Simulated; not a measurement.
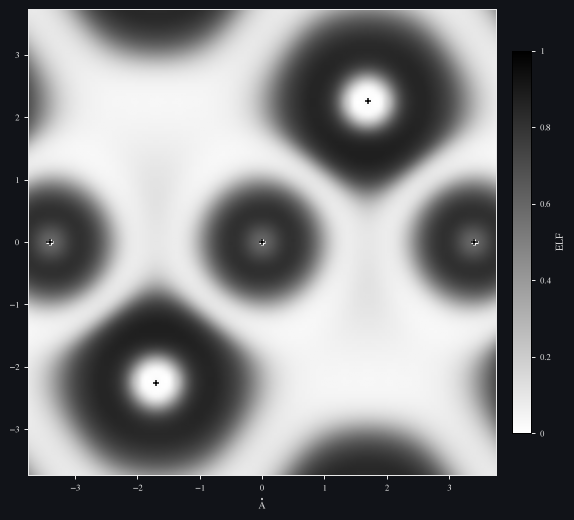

The ELF on a plane through atoms (crosses mark nuclei in the plane).

Computed with DFT PBE, spin-orbit coupling, plane waves, PAW.

Candidates:
A. WO$_{3}$, a = 3.83 Å, b = 3.83 Å, c = 3.83 Å, α = 90.00°, β = 90.00°, γ = 90.00°. Space group Pm-3m; started from the ReO3 prototype, which need not be the ambient phase.
B. YbS, a = 3.92 Å, b = 3.92 Å, c = 6.81 Å, α = 90.00°, β = 90.00°, γ = 120.00°. Space group P6₃/mmc; started from the NiAs prototype, which need not be the ambient phase; no Hubbard U on the f states.

**Which system is this?**

Candidate B: YbS on the (110) plane of the conventional cell, which holds Yb and S. Yb–S (2.83 Å): the ELF peaks at about 0.85 in the valence shell of S, 0.8 Å from its nucleus, and drops to about 0.10 between the two atoms: no localised pair shows between them.

Of two timed runs behind this (PBE single point with spin-orbit coupling; inputs of 4 atoms), the shorter took 11 s of wall time and the longer 60 s, on 2 threads of Arm Neoverse V2. The hosts were shared with other jobs. The program was a development build.
